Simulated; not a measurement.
**Band-structure calculation of HfTiO$_{4}$ (part 2 of 2)**

Continued. System: HfTiO$_{4}$ (P2₁, 12 atoms in the cell). Method: DFT, PBE with spin-orbit coupling, plane waves, PAW; cutoff 420 eV, 6×6×6 k-mesh, fixed occupations. The structure was built on a prototype by a generator; it need not be a known phase. The geometry comes from this level: r2SCAN.

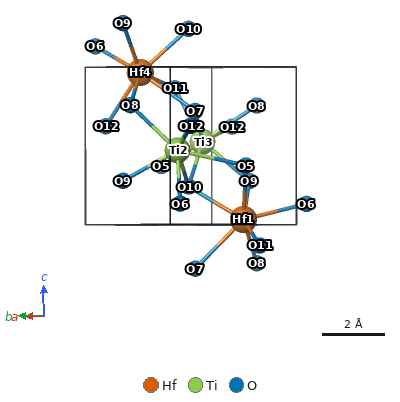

Fig. 1: The input geometry (ball-and-stick view of the cell of the calculation, seen at an oblique angle; bonded neighbours outside the cell are drawn too; atoms are numbered from 1 in the order of the input).

## Output, continued
```
  k-point 79: bands = ["-47.1819", "-47.1819", "-47.1819", "-47.1819", "-43.4329", "-43.4329", "-43.4329", "-43.4329", "-21.5977", "-21.5977", "-21.5976", "-21.5976", "-20.1440", "-20.1440", "-20.1401", "-20.1401", "-19.5312", "-19.5312", "-19.5050", "-19.5050", "-19.4460", "-19.4460", "-19.4232", "-19.4232", "-14.1816", "-14.1816", "-14.1588", "-14.1588", "-13.9005", "-13.9005", "-13.8774", "-13.8774", "-4.1749", "-4.1749", "-4.1718", "-4.1718", "-3.9736", "-3.9736", "-3.9479", "-3.9479", "-3.1860", "-3.1860", "-3.1391", "-3.1391", "-2.9488", "-2.9488", "-2.9393", "-2.9393", "1.9979", "1.9979", "2.0013", "2.0013", "2.0112", "2.0112", "2.0122", "2.0122", "2.0307", "2.0307", "2.0330", "2.0330", "3.7243", "3.7243", "3.7266", "3.7266", "3.7365", "3.7365", "3.7383", "3.7383", "3.7494", "3.7494", "3.7517", "3.7517", "3.7615", "3.7615", "3.7678", "3.7678", "8.4458", "8.4458", "8.4730", "8.4730", "8.8058", "8.8058", "8.8082", "8.8082", "9.0120", "9.0120", "9.0128", "9.0128", "9.2149", "9.2149", "9.2504", "9.2504", "10.0202", "10.0202", "10.0406", "10.0406", "10.1268", "10.1268", "10.1373", "10.1373", "10.7612", "10.7612", "10.8130", "10.8130", "10.9700", "10.9700", "11.0034", "11.0034", "11.4659", "11.4659", "11.4779", "11.4779", "11.5313", "11.5313", "11.5861", "11.5861", "12.1177", "12.1177", "12.1614", "12.1614", "12.3121", "12.3121", "12.3312", "12.3312", "15.9289", "15.9289", "15.9376", "15.9376", "16.3991", "16.3991", "16.4138", "16.4138", "16.9189", "16.9189", "16.9239", "16.9239", "17.7620", "17.7620"]
```

## File rho_z.tsv
```
# z_ang	rho[e/angstrom^3]	m_x[e/angstrom^3]	m_y[e/angstrom^3]	m_z[e/angstrom^3]	m_norm[e/angstrom^3]
# format = dft-planar-average/11
# lattice	4.848839945	0.000000000	0.003653320
# lattice	0.000000000	4.956885949	0.000000000
# lattice	0.003828943	0.000000000	5.106463267
# sites	12
# site	72	1.282587910	1.202106854	0.172546681
# site	22	1.334942393	3.752938248	2.408265430
# site	22	3.517726495	1.274495274	2.701851157
# site	72	3.570080978	3.680549829	4.937569906
# site	8	0.222956272	1.831481614	1.913480354
# site	8	0.467948145	4.244630227	0.677579007
# site	8	2.169162409	2.486705805	3.687616908
# site	8	2.281599984	4.951494298	3.868833003
# site	8	2.683506479	4.965148779	1.422499679
# site	8	2.571068904	2.473051323	1.241283584
# site	8	4.384720743	1.766187253	4.432537580
# site	8	4.629712616	4.309924589	3.196636233
0.000000	2.104555e0	0.000000e0	0.000000e0	0.000000e0	0.000000e0
0.141846	2.006286e0	0.000000e0	0.000000e0	0.000000e0	0.000000e0
0.283692	1.749297e0	0.000000e0	0.000000e0	0.000000e0	0.000000e0
0.425539	1.419697e0	0.000000e0	0.000000e0	0.000000e0	0.000000e0
0.567385	1.108109e0	0.000000e0	0.000000e0	0.000000e0	0.000000e0
0.709231	8.812933e-1	0.000000e0	0.000000e0	0.000000e0	0.000000e0
0.851077	7.638300e-1	0.000000e0	0.000000e0	0.000000e0	0.000000e0
0.992924	7.357039e-1	0.000000e0	0.000000e0	0.000000e0	0.000000e0
1.134770	7.534875e-1	0.000000e0	0.000000e0	0.000000e0	0.000000e0
1.276616	7.759884e-1	0.000000e0	0.000000e0	0.000000e0	0.000000e0
1.418462	7.786406e-1	0.000000e0	0.000000e0	0.000000e0	0.000000e0
1.560309	7.563778e-1	0.000000e0	0.000000e0	0.000000e0	0.000000e0
1.702155	7.256448e-1	0.000000e0	0.000000e0	0.000000e0	0.000000e0
1.844001	7.185824e-1	0.000000e0	0.000000e0	0.000000e0	0.000000e0
1.985847	7.570564e-1	0.000000e0	0.000000e0	0.000000e0	0.000000e0
2.127694	8.308753e-1	0.000000e0	0.000000e0	0.000000e0	0.000000e0
2.269540	9.094211e-1	0.000000e0	0.000000e0	0.000000e0	0.000000e0
2.411386	9.679922e-1	0.000000e0	0.000000e0	0.000000e0	0.000000e0
2.553232	9.900637e-1	0.000000e0	0.000000e0	0.000000e0	0.000000e0
2.695079	9.679922e-1	0.000000e0	0.000000e0	0.000000e0	0.000000e0
2.836925	9.094211e-1	0.000000e0	0.000000e0	0.000000e0	0.000000e0
2.978771	8.308753e-1	0.000000e0	0.000000e0	0.000000e0	0.000000e0
3.120617	7.570564e-1	0.000000e0	0.000000e0	0.000000e0	0.000000e0
3.262464	7.185824e-1	0.000000e0	0.000000e0	0.000000e0	0.000000e0
3.404310	7.256448e-1	0.000000e0	0.000000e0	0.000000e0	0.000000e0
3.546156	7.563778e-1	0.000000e0	0.000000e0	0.000000e0	0.000000e0
3.688002	7.786406e-1	0.000000e0	0.000000e0	0.000000e0	0.000000e0
3.829849	7.759884e-1	0.000000e0	0.000000e0	0.000000e0	0.000000e0
3.971695	7.534875e-1	0.000000e0	0.000000e0	0.000000e0	0.000000e0
4.113541	7.357039e-1	0.000000e0	0.000000e0	0.000000e0	0.000000e0
4.255387	7.638300e-1	0.000000e0	0.000000e0	0.000000e0	0.000000e0
4.397233	8.812933e-1	0.000000e0	0.000000e0	0.000000e0	0.000000e0
4.539080	1.108109e0	0.000000e0	0.000000e0	0.000000e0	0.000000e0
4.680926	1.419697e0	0.000000e0	0.000000e0	0.000000e0	0.000000e0
4.822772	1.749297e0	0.000000e0	0.000000e0	0.000000e0	0.000000e0
4.964618	2.006286e0	0.000000e0	0.000000e0	0.000000e0	0.000000e0
```

## File v_z.tsv
```
# z_ang	v_es[eV]	v_tot[eV]	b_x[eV]	b_y[eV]	b_z[eV]
# format = dft-planar-average/11
# xc	pbe
# density_cutoff_ev	1680
# datasets	Hf=:simpson_from_first_knot:soft	Ti=:simpson_from_first_knot:soft	O=:simpson_from_first_knot:soft
# lattice	4.848839945	0.000000000	0.003653320
# lattice	0.000000000	4.956885949	0.000000000
# lattice	0.003828943	0.000000000	5.106463267
# sites	12
# site	72	1.282587910	1.202106854	0.172546681
# site	22	1.334942393	3.752938248	2.408265430
# site	22	3.517726495	1.274495274	2.701851157
# site	72	3.570080978	3.680549829	4.937569906
# site	8	0.222956272	1.831481614	1.913480354
# site	8	0.467948145	4.244630227	0.677579007
# site	8	2.169162409	2.486705805	3.687616908
# site	8	2.281599984	4.951494298	3.868833003
# site	8	2.683506479	4.965148779	1.422499679
# site	8	2.571068904	2.473051323	1.241283584
# site	8	4.384720743	1.766187253	4.432537580
# site	8	4.629712616	4.309924589	3.196636233
0.000000	5.177517e0	-7.556192e0	0.000000e0	0.000000e0	0.000000e0
0.141846	5.048093e0	-7.608552e0	0.000000e0	0.000000e0	0.000000e0
0.283692	5.123611e0	-7.338318e0	0.000000e0	0.000000e0	0.000000e0
0.425539	5.712789e0	-6.495929e0	0.000000e0	0.000000e0	0.000000e0
0.567385	6.635387e0	-5.351111e0	0.000000e0	0.000000e0	0.000000e0
0.709231	7.576639e0	-4.290041e0	0.000000e0	0.000000e0	0.000000e0
0.851077	8.334279e0	-3.493777e0	0.000000e0	0.000000e0	0.000000e0
0.992924	8.971369e0	-2.864009e0	0.000000e0	0.000000e0	0.000000e0
1.134770	9.548754e0	-2.316974e0	0.000000e0	0.000000e0	0.000000e0
1.276616	9.894416e0	-1.972970e0	0.000000e0	0.000000e0	0.000000e0
1.418462	9.781439e0	-2.049780e0	0.000000e0	0.000000e0	0.000000e0
1.560309	9.395939e0	-2.355145e0	0.000000e0	0.000000e0	0.000000e0
1.702155	9.004371e0	-2.662670e0	0.000000e0	0.000000e0	0.000000e0
1.844001	8.635948e0	-2.947945e0	0.000000e0	0.000000e0	0.000000e0
1.985847	8.211515e0	-3.274151e0	0.000000e0	0.000000e0	0.000000e0
2.127694	7.706620e0	-3.707213e0	0.000000e0	0.000000e0	0.000000e0
2.269540	7.271798e0	-4.071522e0	0.000000e0	0.000000e0	0.000000e0
2.411386	7.193098e0	-4.090377e0	0.000000e0	0.000000e0	0.000000e0
2.553232	7.304058e0	-3.957504e0	0.000000e0	0.000000e0	0.000000e0
2.695079	7.193098e0	-4.090377e0	0.000000e0	0.000000e0	0.000000e0
2.836925	7.271798e0	-4.071522e0	0.000000e0	0.000000e0	0.000000e0
2.978771	7.706620e0	-3.707213e0	0.000000e0	0.000000e0	0.000000e0
3.120617	8.211515e0	-3.274151e0	0.000000e0	0.000000e0	0.000000e0
3.262464	8.635948e0	-2.947945e0	0.000000e0	0.000000e0	0.000000e0
3.404310	9.004371e0	-2.662670e0	0.000000e0	0.000000e0	0.000000e0
3.546156	9.395939e0	-2.355145e0	0.000000e0	0.000000e0	0.000000e0
3.688002	9.781439e0	-2.049780e0	0.000000e0	0.000000e0	0.000000e0
3.829849	9.894416e0	-1.972970e0	0.000000e0	0.000000e0	0.000000e0
3.971695	9.548754e0	-2.316974e0	0.000000e0	0.000000e0	0.000000e0
4.113541	8.971369e0	-2.864009e0	0.000000e0	0.000000e0	0.000000e0
4.255387	8.334279e0	-3.493777e0	0.000000e0	0.000000e0	0.000000e0
4.397233	7.576639e0	-4.290041e0	0.000000e0	0.000000e0	0.000000e0
4.539080	6.635387e0	-5.351111e0	0.000000e0	0.000000e0	0.000000e0
4.680926	5.712789e0	-6.495929e0	0.000000e0	0.000000e0	0.000000e0
4.822772	5.123611e0	-7.338318e0	0.000000e0	0.000000e0	0.000000e0
4.964618	5.048093e0	-7.608552e0	0.000000e0	0.000000e0	0.000000e0
```

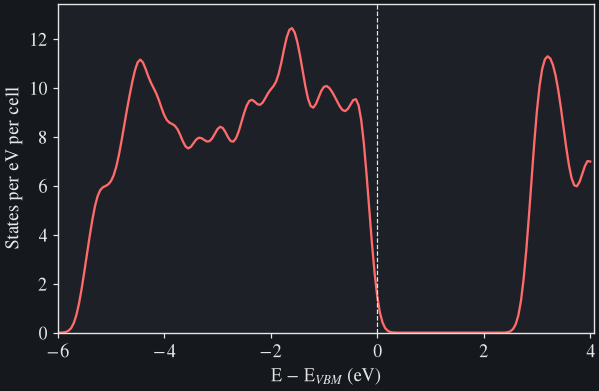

Fig. 2: Density of states (the curve is built from the levels of the k mesh with Gaussians 0.3 eV wide, which also blur the band edges), with energies from the valence-band top. There is a gap of 2.73 eV on the k-point mesh. Small ripples come from the finite k-point mesh.

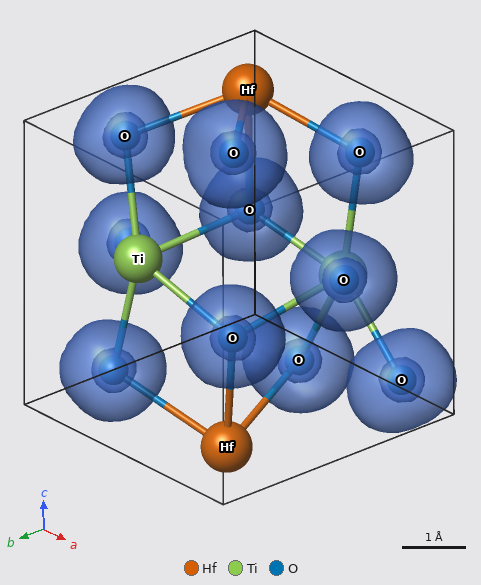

Fig. 3: Isosurface of the ELF at 0.7 (blue), seen at an oblique angle. Core shells and regions of very low density are left out. Sticks mark near contacts. The outline is the cell set on symmetry axes. Values along some short contacts: Ti–O (1.83 Å): the ELF is about 0.30 at the midpoint. Hf–O (2.03 Å): the ELF peaks at about 0.85 in the valence shell of O, 0.6 Å from its nucleus, and drops to about 0.20 between the two atoms. The fields are those of the smooth PAW valence density.

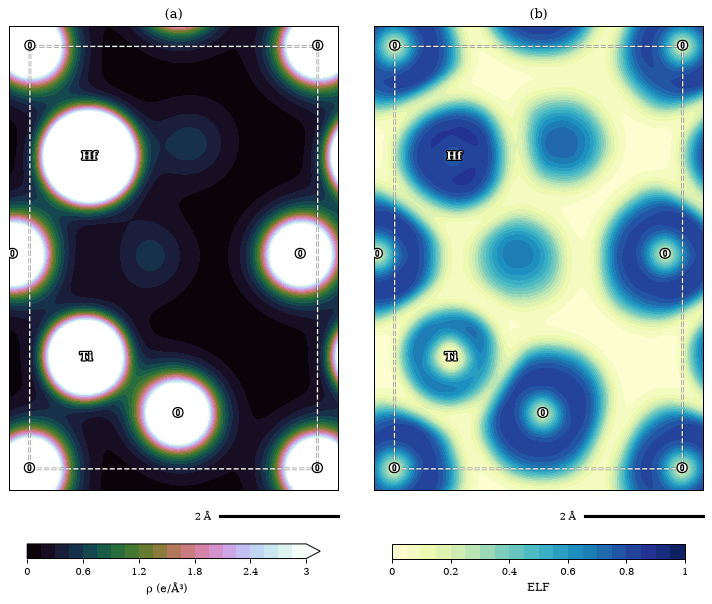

Fig. 4: (a) valence pseudo-density; (b) electron localisation function on the (011) plane of the conventional cell. The section cuts through Hf, Ti and O sites. Ti–O (1.83 Å): ρ at the midpoint is about 1 e/Å³; the ELF is about 0.30 at the midpoint. Hf–O (2.10 Å): ρ at the midpoint is about 0.74 e/Å³; the ELF peaks at about 0.85 in the valence shell of O, 0.6 Å from its nucleus, and drops to about 0.20 between the two atoms. Ti–O (2.11 Å): ρ at the midpoint is about 0.49 e/Å³; the ELF is about 0.20 at the midpoint. Away from the nuclei the density in this plane falls to 0.04 e/Å³ at its lowest. The strong features right at Hf and Ti lie inside the PAW spheres (semicore, d or f shells) and say nothing about bonding.

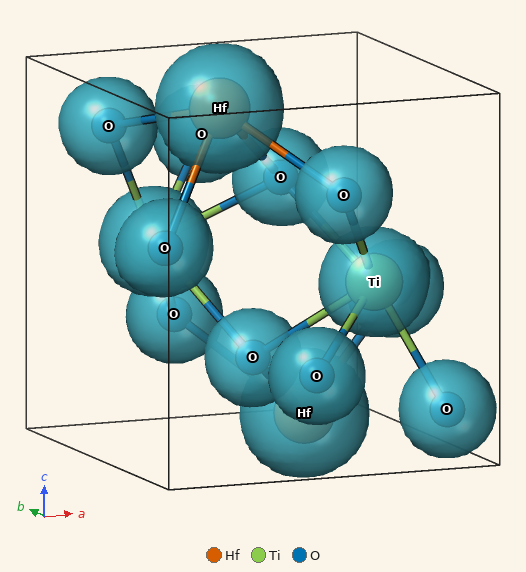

Fig. 5: Isosurface of the valence electron density at 1.5 e/Å³ (cyan), seen slightly off an axis. Sticks mark near contacts. The outline is the cell set on symmetry axes. At this value the density breaks into separate islands; it holds about 70 % of the electrons treated as valence (semicore included). It is pinched off along the Ti–O (1.83 Å), Hf–O (2.03 Å), Ti–O (1.98 Å) and Ti–O (2.06 Å) contacts. On the grid the lowest density along these lines, outside the cores, is 1 e/Å³ (Ti–O, 1.83 Å), 0.83 e/Å³ (Hf–O, 2.03 Å), 0.68 e/Å³ (Ti–O, 1.98 Å) and 0.56 e/Å³ (Ti–O, 2.06 Å).

The run was set up as follows.

## Input file
```yaml
crystal:
  lattice:
    - [4.8488399446, 0.0, 0.0036533196]
    - [0.0, 4.956885949, 0.0]
    - [0.0038289434, 0.0, 5.1064632673]
  atoms:
    - { symbol: Hf, position: [0.2644878506, 0.2425125102, 0.0336006377] }
    - { symbol: Ti, position: [0.274939447, 0.7571161182, 0.4714145314] }
    - { symbol: Ti, position: [0.725060553, 0.2571161182, 0.5285854686] }
    - { symbol: Hf, position: [0.7355121494, 0.7425125102, 0.9663993623] }
    - { symbol: O, position: [0.0456854893, 0.3694822986, 0.3746846595] }
    - { symbol: O, position: [0.0964025108, 0.8563098427, 0.1326215] }
    - { symbol: O, position: [0.4467869836, 0.5016669398, 0.7218273116] }
    - { symbol: O, position: [0.4699475251, 0.9989122906, 0.7572983358] }
    - { symbol: O, position: [0.5532130164, 1.0016669398, 0.2781726884] }
    - { symbol: O, position: [0.5300524749, 0.4989122906, 0.2427016642] }
    - { symbol: O, position: [0.9035974892, 0.3563098427, 0.8673785] }
    - { symbol: O, position: [0.9543145107, 0.8694822986, 0.6253153405] }
kpoints:
  mp_grid: { grid: [6, 6, 6] }
  band_path:
    path:
      - [0.0, 0.0, 0.0]
      - [0.0, -0.5, 0.0]
      - [0.0, -0.5, 0.5]
      - [0.0, 0.0, 0.5]
      - [0.5, 0.0, 0.5]
      - [0.5, -0.5, 0.5]
      - [0.5, -0.5, 0.0]
      - [0.5, 0.0, 0.0]
    npoints: 1
hamiltonian:
  xc: pbe
scf:
  occupations: { method: fixed }
  n_extra_bands: 14
magnetization:
  noncollinear: true
  spin_orbit: true
output:
  forces: true
  stress: true
  eigenvalues: true
  write_density: true
  write_potential: true
  elf: true
  volumetric_format: npy
```

## Key numbers

```csv
quantity,value
outcome,converged
space group (tolerance 0.01 Å),P2₁ (4)
electrons treated,124
free energy,−41037.1528 eV
Fermi energy,13.094 eV
gap on the k-point mesh,2.73 eV
net moment of the cell,0.00 μB
integrated absolute moment,0.00 μB
pressure,5.69 GPa
largest force (length of the vector),0.067 eV/Å
hardware,"1 × NVIDIA H100 80GB HBM3, 2 threads of AMD EPYC (Zen 3), 1656 GiB of memory available, shared host"
wall time,31 s (CPU time 49 s)
peak memory,2 GiB
```

The cell is under a pressure of 5.7 GPa at this level, so it is not at its volume of zero pressure.
